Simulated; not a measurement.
```yaml
crystal:
  lattice:
    - [10.04000, 0.00000, 0.00000]
    - [-5.02000, 8.69490, 0.00000]
    - [0.00000, 0.00000, 12.00000]
  atoms:
    - { symbol: B, position: [0.99916, 0.00315, 0.07543] }
    - { symbol: N, position: [0.16561, 0.08666, 0.07633] }
    - { symbol: B, position: [0.99915, 0.25272, 0.07544] }
    - { symbol: N, position: [0.16564, 0.33571, 0.07630] }
    - { symbol: B, position: [0.00014, 0.50207, 0.08289] }
    - { symbol: N, position: [0.16440, 0.58327, 0.08806] }
    - { symbol: B, position: [0.00011, 0.75482, 0.08285] }
    - { symbol: N, position: [0.16440, 0.83789, 0.08799] }
    - { symbol: B, position: [0.24745, 0.00218, 0.08285] }
    - { symbol: N, position: [0.41571, 0.08591, 0.08343] }
    - { symbol: B, position: [0.24853, 0.25262, 0.07686] }
    - { symbol: N, position: [0.41569, 0.33622, 0.07931] }
    - { symbol: B, position: [0.24749, 0.50200, 0.08288] }
    - { symbol: N, position: [0.41572, 0.58654, 0.08347] }
    - { symbol: B, position: [0.24923, 0.75300, 0.12362] }
    - { symbol: N, position: [0.41903, 0.83789, 0.08807] }
    - { symbol: B, position: [0.50028, 0.00223, 0.08296] }
    - { symbol: N, position: [0.66658, 0.08667, 0.07648] }
    - { symbol: B, position: [0.49922, 0.25287, 0.08040] }
    - { symbol: N, position: [0.66610, 0.33622, 0.07935] }
    - { symbol: B, position: [0.49922, 0.50307, 0.08048] }
    - { symbol: N, position: [0.66609, 0.58665, 0.07941] }
    - { symbol: B, position: [0.50027, 0.75483, 0.08295] }
    - { symbol: N, position: [0.66655, 0.83665, 0.07643] }
    - { symbol: B, position: [0.74954, 0.00315, 0.07555] }
    - { symbol: N, position: [0.91592, 0.08634, 0.07441] }
    - { symbol: B, position: [0.74971, 0.25265, 0.07695] }
    - { symbol: N, position: [0.91568, 0.33573, 0.07636] }
    - { symbol: B, position: [0.74938, 0.50307, 0.08044] }
    - { symbol: N, position: [0.91636, 0.58656, 0.08337] }
    - { symbol: B, position: [0.74968, 0.75382, 0.07697] }
    - { symbol: N, position: [0.91564, 0.83668, 0.07636] }
    - { symbol: F, position: [0.24922, 0.75310, 0.24455] }
```

Spin-polarised.

These are results of DFT PBE-D3(BJ), scalar-relativistic, plane waves, PAW, not measurements.

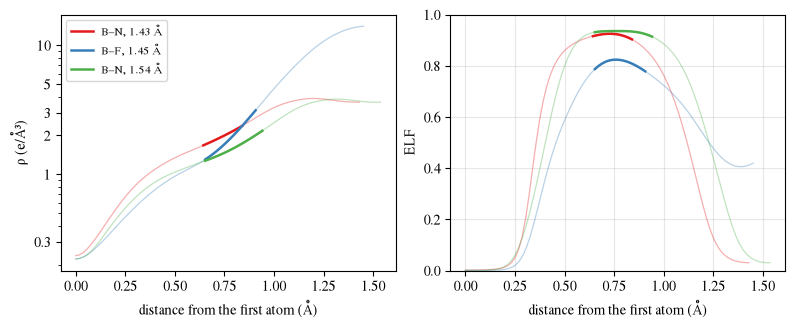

B16N16F (slab). Valence electron density and electron localisation function along straight lines between neighbouring atoms. Thin, pale parts lie inside the atomic spheres.

In a PAW calculation such maps are meaningful between the atoms, not at the nuclei.

**Compare the contacts.**

B–N (1.43 Å): ρ is about 1.9 e/Å³ halfway; the ELF peaks at about 0.95 between the atoms: a shared but strongly polarised pair.
B–F (1.45 Å): ρ is about 1.6 e/Å³ halfway; the ELF peaks at about 0.80 between the atoms; a polar covalent bond.
B–N (1.54 Å): the density is about 1.5 e/Å³ at the midpoint; the ELF peaks at about 0.95 between the atoms, as expected for a polar covalent bond.

Timing: the PBE-D3(BJ) relaxation behind this (33 atoms in its input) took 5.9 min of wall time on 2 threads of Arm Neoverse N1, with a peak memory of 1.2 GiB. Command: `dft run input.yaml --threads 2 --pin off --max-ram 5120MiB --backend cpu --events-out ev --progress --plain --runs-dir out`. The host was shared with other jobs. The program was a development build.
